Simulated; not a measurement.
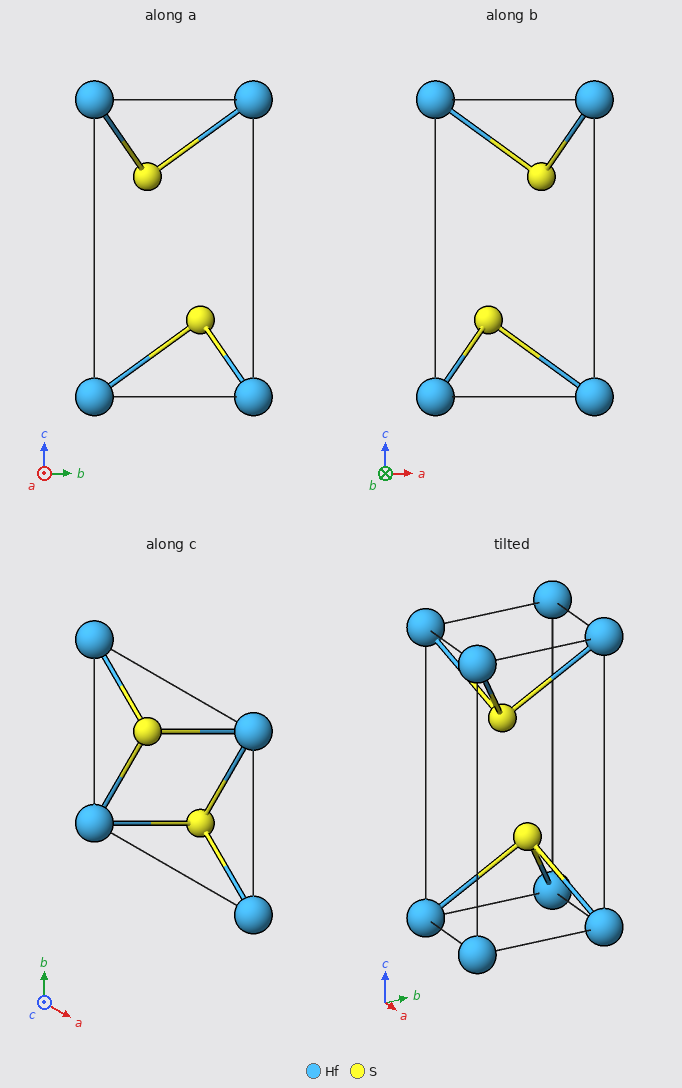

Structure drawing (ball-and-stick), viewed along the a axis, along the b axis, along the c axis and slightly off an axis. The wireframe shows the conventional unit cell.

Lattice parameters: a = 3.5214 Å, b = 3.5214 Å, c = 5.7020 Å, α = 90.000°, β = 90.000°, γ = 120.000°.

> Record the structure as a CIF in P1 with every atom of the cell, with free fractional coordinates to two decimals.

```cif
data_structure
_symmetry_space_group_name_H-M 'P 1'
_symmetry_Int_Tables_number 1
_cell_length_a 3.5214
_cell_length_b 3.5214
_cell_length_c 5.7020
_cell_angle_alpha 90.000
_cell_angle_beta 90.000
_cell_angle_gamma 120.000
_cell_volume 61.23
loop_
_atom_site_label
_atom_site_type_symbol
_atom_site_fract_x
_atom_site_fract_y
_atom_site_fract_z
_atom_site_occupancy
Hf1 Hf 0.00 0.00 0.00 1
S1 S 0.3333 0.6667 0.26 1
S2 S 0.6667 0.3333 0.74 1
```

Origin of the cell: a structure type filled with these elements by a generator (whether the compound takes this form wasn't checked). The cell was then strained or its atoms displaced on purpose. It went into a calculation with the program.

At this level of theory the run's own cell isn't at rest (compressed, at 6 GPa), so its distances can differ from those at equilibrium, the more so the softer the solid.

Time and hardware: the run behind this (3 atoms in its input) took 8.3 s on one NVIDIA H100 GPU, with 2 threads of AMD EPYC 7R13 (Zen 3). The host was shared, so the time is rough. The program was a development build.
